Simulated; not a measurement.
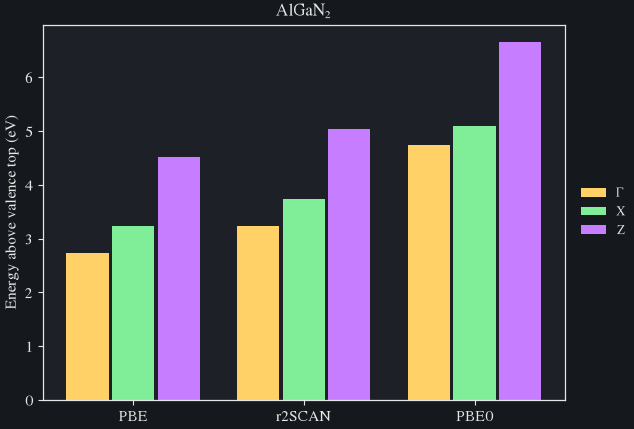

Lowest conduction level at each named k point, counted from the valence-band top at Z, by several methods on one cell of AlGaN2 (ordered alloy on zincblende lattice), space group Pmn2_1, 8 atoms in the cell, relaxed with r2SCAN; a = 3.13 Å, b = 6.27 Å, c = 4.43 Å, α = 90.00°, β = 90.00°, γ = 90.00°. All runs are without spin-orbit coupling and carry no moments. In reduced coordinates of the cell that was run, X is (−0.5, 0, 0) and Z is (0, −0.5, 0). The cell is at 5 GPa in PBE.

| method | program | Γ (eV) | X (eV) | Z (eV) |
| --- | --- | --- | --- | --- |
| PBE | unnamed code | 2.73 | 3.24 | 4.52 |
| r2SCAN | unnamed code | 3.23 | 3.74 | 5.04 |
| PBE0 | unnamed code | 4.74 | 5.10 | 6.65 |

Q: Estimate the HSE06 values. It was run as: HSE06, built-in PAW set, 6×2×4 k mesh, 420 eV cutoff, fixed occupations.

A: HSE06 screens off the long-range part of PBE0's exact exchange, so it lies between PBE and PBE0, here 0.72 eV under PBE0 at Γ. HSE06 gives 4.02 eV at Γ, 4.37 eV at X and 5.90 eV at Z, which is +1.29 eV from PBE at Γ.

Q: Does HSE06 shift these levels rigidly from PBE?

A: The shifts are +1.29 eV at Γ, +1.13 eV at X and +1.38 eV at Z, and at points that aren't plotted +1.38 eV (Y), +1.48 eV (T), +1.48 eV (S), +1.25 eV (U) and +1.42 eV (R): over the named points that both runs hold, a spread of 0.35 eV on a mean of 1.35 eV, so one shift describes them only roughly.

Q: How do the methods rank at Γ?

A: From low to high: PBE 2.73, r2SCAN 3.23, HSE06 4.02, PBE0 4.74 eV.

Settings. PBE: built-in PAW set, 8×4×6 k mesh, 420 eV cutoff, Fermi-Dirac smearing of 0.02 eV. r2SCAN: built-in PAW set, 8×4×6 k mesh, 500 eV cutoff, fixed occupations. PBE0: built-in PAW set, 6×2×4 k mesh, 420 eV cutoff, fixed occupations.

The cell was built by a generator and needn't be a form met in nature. r2SCAN, HSE06 and PBE0: the PAW data sets were made with another functional. LDA, GGA and most meta-GGA functionals understate gaps. HSE06 and PBE0: the k mesh is coarse, so the values aren't converged, least of all with exact exchange. In reduced coordinates of the cell that was run, Y is (0, 0, −0.5), T is (0, −0.5, −0.5), S is (−0.5, 0, −0.5), U is (−0.5, −0.5, 0) and R is (−0.5, −0.5, −0.5).

Wall times with 8 atoms in the input: PBE band structure, 7.4 s; r2SCAN single point, 11 s; PBE0 single point, 45 s; HSE06 single point, 46 s. They ran on 4 threads of Arm Neoverse V2. Launch command: `dft run input.yaml --threads 4 --pin off --max-ram 6451MiB --backend cpu --events-out ev --progress --plain --runs-dir out`. This isn't a like-for-like benchmark. The hosts were shared, so the times are rough. The program was a development build.
